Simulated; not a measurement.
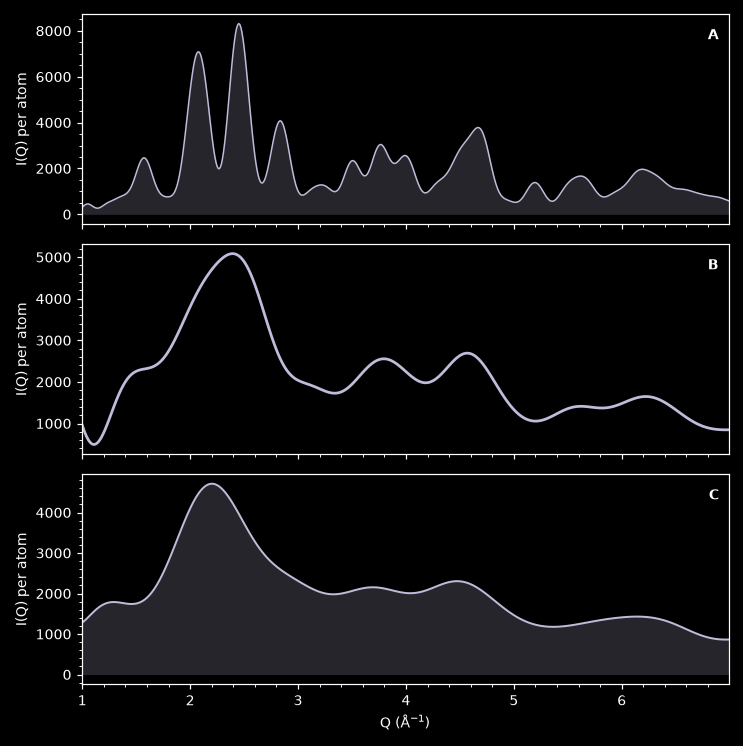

X-ray scattering of spheres cut from the crystal structure of ThSb2 (P4/nmm, a = 4.421 Å, b = 4.421 Å, c = 9.146 Å, α = 90.00°, β = 90.00°, γ = 90.00°), calculated atom by atom with the Debye equation (B = 0.5 Å², no relaxation of the surface). Structure used: the geometry relaxed at fixed volume with DFT PBE, scalar-relativistic, plane waves, PAW.

Q: The spheres are 10, 14 and 36 Å across. Which curve is which?

A: curve A: 36 Å (807 atoms); curve B: 14 Å (43 atoms); curve C: 10 Å (14 atoms). Peak widths go roughly as 2π/D, so the largest sphere has the sharpest peaks.

Q: Index the main peaks of the largest sphere.

A: Q ≈ 1.57 Å⁻¹: 101; Q ≈ 2.08 Å⁻¹: 110 + 003 + 111; Q ≈ 2.45 Å⁻¹: 112 + 103; Q ≈ 2.84 Å⁻¹: 200; Q ≈ 3.51 Å⁻¹: 203; Q ≈ 3.77 Å⁻¹: 105 + 213.

Run time: a run of the PBE fixed-volume relaxation behind this (6 atoms in its input) took 23 s of wall time on 4 threads of Arm Neoverse V1, with a peak memory of 0.69 GiB. The host was shared with other jobs. The program was a development build.
